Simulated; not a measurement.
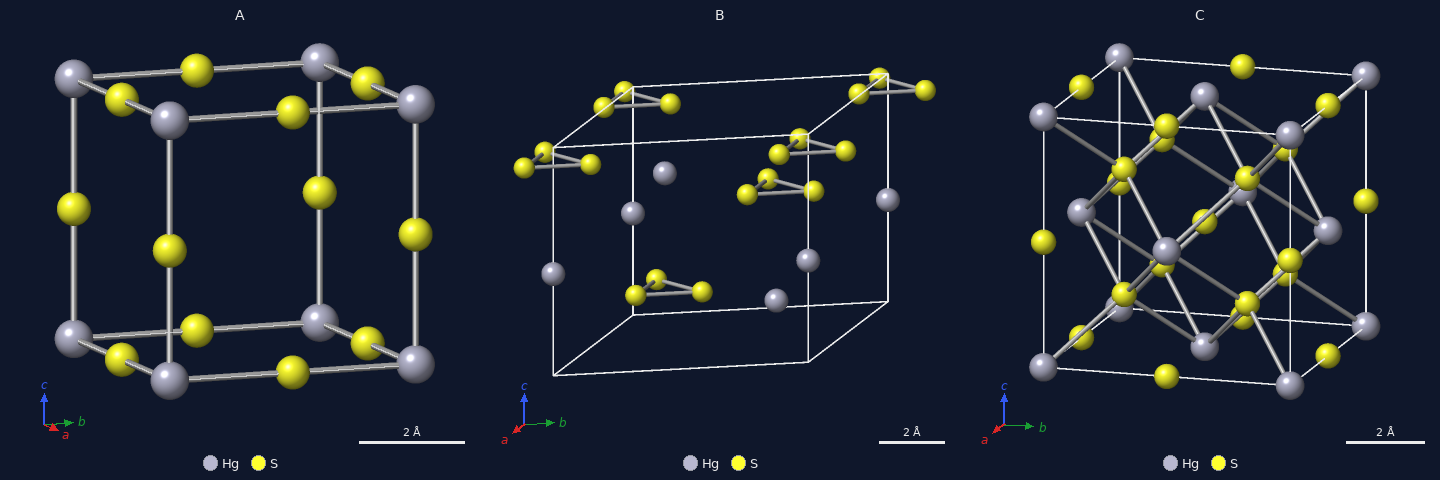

Three structures of HgS3, each relaxed to rest (conventional cells in solid outline, small ones repeated, each panel with its own scale). Method: DFT PBE, scalar-relativistic, plane waves, PAW, without spin polarisation.

### What are the structures shown?

A: ReO₃ type, Pm-3m; B: 12 atoms a cell on a rhombohedral (trigonal R) lattice, R3m; C: D0₃ (BiF₃ or Fe₃Al type), Fm-3m.

### Which of these is lowest in energy, and how far above it do the others lie?

B, then C (+497 meV/atom) and A (+843 meV/atom), energies at zero smearing.

### Collect the results in a table.

| panel | structure | E − E(lowest) (meV/atom) | volume (Å³/atom) | gap (eV) |
| --- | --- | --- | --- | --- |
| B | R3m | 0 | 33.7 | 1.35 |
| C | Fm-3m | 497 | 18.4 | metal |
| A | Pm-3m | 843 | 32.5 | metal |

Some of these may be structure types tried for this composition rather than known phases, and the most stable form need not be among them. Gaps are taken on the k-mesh, the band path or extra points of each run.

Time and hardware: 3 timed runs behind this (PBE cell relaxation; inputs of 4 atoms) took 26 to 91 s of wall time each, on one thread of Arm Neoverse V1 or Intel Xeon Platinum 8488C (Sapphire Rapids). The hosts were shared with other jobs. The program was a development build.
